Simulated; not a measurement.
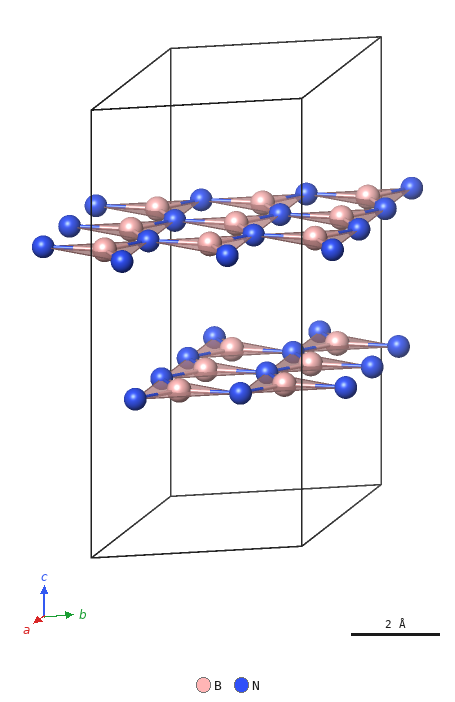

The structure as given in the input (polyhedral view of the 3 × 2 repeat of the cell, with the vacuum cut short, seen slightly off an axis; polyhedra are completed across the faces of the cell). An atom can appear more than once, as a periodic image.

# Geometry relaxation, with input and output: BN (part 1 of 2)

System: BN (slab, 4 atoms in the cell).
Method: DFT, PBE, dispersion d3bj, plane waves, PAW, PAW set soft_1, no spin polarisation.

Some settings of this run were made unusual or wrong on purpose. The input holds or restrains some coordinates.

Output
```
The last accepted step is kept in [file] (removed where the run ends without a failure and the disk answers)
Engine: dft, aarch64-unknown-linux-gnu
Pseudopotentials: kind: paw
Pseudopotential: B, paw, valence charge 3, recommended cutoff 420 eV (normal), [file]
Pseudopotential: N, paw, valence charge 5, recommended cutoff 420 eV (normal), [file]
Functional definition: PBE
  parameter kappa = 0.804
  parameter beta = 0.06672455060314922
  exchange = pbe_x(kappa = kappa, mu = beta*pi^2/3)
  correlation = pbe_c(beta = beta)
Crystal: 4 atoms, lattice volume = 95.342 Å³
Basis set: ecut = 420 eV, 1877 PW (Γ), exchange–correlation on 36×36×240 points (8 copies of the dense FFT grid, shifted against one another)
Bands: 12, of which v1, the nominal top of the filled ones, is band 8 counted from 1 (7 counted from 0)
Symmetry: 2 space group operations
Space group: Cm (ITA 8), of the structure as read, at distance tolerance 4.6e-5 Å
k-points: 43 of 144 (time reversal used)
Non-local potential: B, projectors of the file, l = 0: 2, l = 1: 2, l = 2: 1
Non-local potential: N, projectors of the file, l = 0: 2, l = 1: 2, l = 2: 1
PAW form: soft (Blöchl's): semilocal exchange-correlation on the pseudo side does not see the compensation charge
PAW one-centre angular grid: B, 110 points (default); XC on 64 Gauss nodes
PAW one-centre angular grid: N, 110 points (default); XC on 64 Gauss nodes
Initial density: superposition of atomic densities (neutral atoms: chi_scale 0, normalization atom)
Initial wavefunctions: pseudopotential atomic-orbital guess
Functional: x = pbe(κ = 0.804, μ = 0.2195149727645171), c = pbe(β = 0.06672455060314922)
SCF iter   1: F=—  HF=-1088.842731 eV  |F-HF|=—  |Δ(HF+E_count)|=         —  Δρ=1.02e-1  dr2=1.02e1  ethr=3.10e-3  p=-0.000 e·Å  D=-4.57e-7 V/Å  ΔV_dip=0.00 eV  dr2_dipole=2.40e-9  V_vac-E_F(+/−)=11.38/11.38 eV  ⟨swp⟩=5.0  Hψ=3010  notcnv=0  defer=80
efield: sawtooth ramp at fractional position 0.8358 (placed from the atoms, in the widest stretch of the axis that holds none; the zero of the levels goes with the place), width 0.0400; the density the first Hamiltonian is built on has a dipole p = -0.000 e·Å; the dipole correction subtracts the counter field D = -4.57e-7 V/Å, which shifts the + side's vacuum level by +0.00 eV against the − side's; the planar-averaged density in the ramp window peaks in size at 5.8e-7 e/Å³
preconditioner: auto → none  [insulator: Δε(μ)=6.080 eV  Ē_g=17.095 eV  n_scr=10 (ndim 8)  ℏωp=15.2 eV  f_vac=0.567  ε∞_Penn≈1.8]
SCF iter   2: F=—  HF=-1085.627879 eV  |F-HF|=—  |Δ(HF+E_count)|=    3.21e0  Δρ=4.91e-2  dr2=1.28e0  ethr=3.10e-3  p=0.000 e·Å  D=4.73e-5 V/Å  ΔV_dip=-0.00 eV  dr2_dipole=1.72e-9  V_vac-E_F(+/−)=5.96/5.96 eV  ⟨swp⟩=3.5  Hψ=1718  notcnv=0  defer=75  κ⁻¹=1.0e0(r=1)
density mixer auto → broyden: gapped, with few screened modes (density of states about μ 0.00 of a free-electron gas's, 10 screened modes)
SCF iter   3: F=—  HF=-1085.281655 eV  |F-HF|=—  |Δ(HF+E_count)|=   3.46e-1  Δρ=1.56e-2  dr2=1.23e-1  ethr=3.10e-3  p=0.000 e·Å  D=1.42e-5 V/Å  ΔV_dip=-0.00 eV  dr2_dipole=2.94e-9  V_vac-E_F(+/−)=6.32/6.32 eV  ⟨swp⟩=2.0  Hψ=1105  notcnv=0  defer=76  κ⁻¹=2.5e-2(r=2)
SCF iter   4: F=—  HF=-1085.265752 eV  |F-HF|=—  |Δ(HF+E_count)|=   1.59e-2  Δρ=3.38e-3  dr2=4.50e-3  ethr=7.68e-4  p=0.000 e·Å  D=8.73e-5 V/Å  ΔV_dip=-0.00 eV  dr2_dipole=2.33e-9  V_vac-E_F(+/−)=5.73/5.73 eV  ⟨swp⟩=3.0  Hψ=1073  notcnv=0  defer=86  κ⁻¹=4.5e-4(r=3)
SCF iter   5: F=—  HF=-1085.266653 eV  |F-HF|=—  |Δ(HF+E_count)|=   9.01e-4  Δρ=4.55e-4  dr2=2.45e-4  ethr=2.81e-5  p=0.000 e·Å  D=9.11e-6 V/Å  ΔV_dip=-0.00 eV  dr2_dipole=6.66e-9  V_vac-E_F(+/−)=5.80/5.80 eV  ⟨swp⟩=3.1  Hψ=1053  notcnv=0  defer=86  κ⁻¹=6.0e-5(r=4)
SCF iter   6: F=—  HF=-1085.266642 eV  |F-HF|=—  |Δ(HF+E_count)|=   1.04e-5  Δρ=1.37e-4  dr2=8.79e-6  ethr=1.53e-6  p=0.000 e·Å  D=6.55e-5 V/Å  ΔV_dip=-0.00 eV  dr2_dipole=1.30e-10  V_vac-E_F(+/−)=5.78/5.78 eV  ⟨swp⟩=2.7  Hψ=805  notcnv=0  defer=86  κ⁻¹=3.0e-6(r=5)
SCF iter   7: F=—  HF=-1085.266650 eV  |F-HF|=—  |Δ(HF+E_count)|=   7.40e-6  Δρ=5.50e-5  dr2=7.32e-7  ethr=5.49e-8  p=0.000 e·Å  D=5.59e-5 V/Å  ΔV_dip=-0.00 eV  dr2_dipole=1.24e-11  V_vac-E_F(+/−)=5.77/5.78 eV  ⟨swp⟩=2.7  Hψ=865  notcnv=0  defer=73  κ⁻¹=4.9e-8(r=6)
SCF iter   8: F=-1085.266650 eV  HF=-1085.266650 eV  |F-HF|=5.45e-10  |Δ(HF+E_count)|=   6.72e-7  Δρ=3.15e-6  dr2=5.45e-9  ethr=1.41e-9  p=0.000 e·Å  D=6.22e-5 V/Å  ΔV_dip=-0.00 eV  dr2_dipole=4.76e-11  V_vac-E_F(+/−)=5.78/5.78 eV  ⟨swp⟩=9.7  Hψ=3834  notcnv=0
SCF 1 converged in 8 iterations: F = -1085.266650 eV  dr2 = 5.45e-9
  greatest PAW one-centre occupation: 0.799 electrons in one spin orbital (limit 2), on the N atom at site 1 (counted from 0), in its partial waves of l = 0
relax step   1: F+E_penalty+E_count = -1085.26665048 eV  Δ(F+E_penalty+E_count) = +0.000e0 eV  max|allowed force component| = 7.266e-3 eV/Å  Δτ_max = 0.0000 Å  (8 SCF iters, dr2 threshold 2.25e-7 eV, accepted)
Initial density: handed on by an earlier stage of this run
Initial wavefunctions: those handed on with the density
iter 1 solved again at ethr=4.28e-4 eV; its pass at ethr=3.10e-3 eV (dr2=6.85e-2 eV) is discarded
SCF iter   1: F=—  HF=-1085.285896 eV  |F-HF|=—  |Δ(HF+E_count)|=         —  Δρ=8.33e-3  dr2=6.87e-2  ethr=4.28e-4  p=0.000 e·Å  D=6.25e-5 V/Å  ΔV_dip=-0.00 eV  dr2_dipole=1.96e-3  V_vac-E_F(+/−)=5.78/5.78 eV  ⟨swp⟩=1.1  Hψ=2904  notcnv=0  defer=61
efield: sawtooth ramp at fractional position 0.8358 (handed on by an earlier solve), width 0.0400; the density the first Hamiltonian is built on has a dipole p = 0.000 e·Å; the dipole correction subtracts the counter field D = 6.25e-5 V/Å, which shifts the + side's vacuum level by -0.00 eV against the − side's; the planar-averaged density in the ramp window peaks in size at 1.9e-6 e/Å³
preconditioner: auto → none  [insulator: Δε(μ)=4.130 eV  Ē_g=14.849 eV  n_scr=10 (ndim 8)  ℏωp=15.2 eV  f_vac=0.601  ε∞_Penn≈2.0]
SCF iter   2: F=—  HF=-1085.271094 eV  |F-HF|=—  |Δ(HF+E_count)|=   1.48e-2  Δρ=2.71e-3  dr2=1.49e-2  ethr=4.28e-4  p=0.023 e·Å  D=4.31e-2 V/Å  ΔV_dip=-0.76 eV  dr2_dipole=2.91e-3  V_vac-E_F(+/−)=5.06/5.82 eV  ⟨swp⟩=2.7  Hψ=899  notcnv=0  defer=85  κ⁻¹=1.0e0(r=1)
density mixer auto → broyden: gapped, with few screened modes (density of states about μ 0.00 of a free-electron gas's, 10 screened modes)
SCF iter   3: F=—  HF=-1085.266967 eV  |F-HF|=—  |Δ(HF+E_count)|=   4.13e-3  Δρ=1.92e-3  dr2=1.66e-3  ethr=9.33e-5  p=0.003 e·Å  D=5.06e-3 V/Å  ΔV_dip=-0.09 eV  dr2_dipole=2.87e-7  V_vac-E_F(+/−)=5.69/5.77 eV  ⟨swp⟩=2.2  Hψ=1123  notcnv=0  defer=86  κ⁻¹=2.7e-2(r=2)
SCF iter   4: F=—  HF=-1085.266987 eV  |F-HF|=—  |Δ(HF+E_count)|=   2.02e-5  Δρ=3.94e-4  dr2=6.55e-5  ethr=1.03e-5  p=0.000 e·Å  D=8.74e-4 V/Å  ΔV_dip=-0.02 eV  dr2_dipole=3.81e-6  V_vac-E_F(+/−)=5.77/5.78 eV  ⟨swp⟩=3.5  Hψ=952  notcnv=0  defer=86  κ⁻¹=1.8e-3(r=3)
SCF iter   5: F=—  HF=-1085.266998 eV  |F-HF|=—  |Δ(HF+E_count)|=   1.04e-5  Δρ=1.76e-4  dr2=1.05e-5  ethr=4.10e-7  p=-0.000 e·Å  D=-9.20e-4 V/Å  ΔV_dip=0.02 eV  dr2_dipole=5.77e-7  V_vac-E_F(+/−)=5.78/5.76 eV  ⟨swp⟩=2.1  Hψ=723  notcnv=0  defer=86  κ⁻¹=2.1e-4(r=4)
SCF iter   6: F=—  HF=-1085.267003 eV  |F-HF|=—  |Δ(HF+E_count)|=   4.64e-6  Δρ=2.35e-5  dr2=4.14e-7  ethr=6.56e-8  p=-0.000 e·Å  D=-3.36e-4 V/Å  ΔV_dip=0.01 eV  dr2_dipole=5.48e-9  V_vac-E_F(+/−)=5.78/5.77 eV  ⟨swp⟩=3.0  Hψ=836  notcnv=0  defer=66  κ⁻¹=8.7e-6(r=5)
SCF iter   7: F=—  HF=-1085.267003 eV  |F-HF|=—  |Δ(HF+E_count)|=   6.10e-7  Δρ=9.37e-6  dr2=6.19e-8  ethr=2.59e-9  p=-0.000 e·Å  D=-3.62e-4 V/Å  ΔV_dip=0.01 eV  dr2_dipole=6.82e-10  V_vac-E_F(+/−)=5.78/5.77 eV  ⟨swp⟩=2.6  Hψ=883  notcnv=0  defer=24  κ⁻¹=1.4e-6(r=6)
iter 8 did not close the SCF: its close was put off until two iterations running show no level that it waits for move by more than its bar (scf_convergence_deferred on its scf_iter line)
SCF iter   8: F=-1085.267003 eV  HF=-1085.267003 eV  |F-HF|=3.11e-10  |Δ(HF+E_count)|=   3.43e-8  Δρ=1.48e-6  dr2=1.53e-9  ethr=5.62e-11  p=-0.000 e·Å  D=-3.32e-4 V/Å  ΔV_dip=0.01 eV  dr2_dipole=1.66e-11  V_vac-E_F(+/−)=5.78/5.77 eV  ⟨swp⟩=6.0  Hψ=3055  notcnv=0  κ⁻¹=3.9e-8(r=7)
SCF iter   9: F=-1085.267003 eV  HF=-1085.267003 eV  |F-HF|=6.34e-11  |Δ(HF+E_count)|=  1.70e-10  Δρ=5.27e-7  dr2=1.07e-10  ethr=9.59e-12  p=-0.000 e·Å  D=-3.32e-4 V/Å  ΔV_dip=0.01 eV  dr2_dipole=1.79e-12  V_vac-E_F(+/−)=5.78/5.77 eV  ⟨swp⟩=2.2  Hψ=1812  notcnv=0
SCF 2 converged in 9 iterations: F = -1085.267003 eV  dr2 = 1.07e-10
relax step   2: F+E_penalty+E_count = -1085.26700316 eV  Δ(F+E_penalty+E_count) = -3.527e-4 eV  max|allowed force component| = 1.251e-2 eV/Å  Δτ_max = 0.0634 Å  (9 SCF iters, accepted)
```

Time and hardware: the run behind this (4 atoms in its input) took 26 s of wall time on one thread of Arm Neoverse V2, with a peak memory of 0.35 GiB. The command was `dft run input.yaml --threads 1 --pin off --max-ram 3072MiB --backend cpu --events-out ev --progress --plain --runs-dir out`. The host was shared, so the time is rough. The program was a development build.
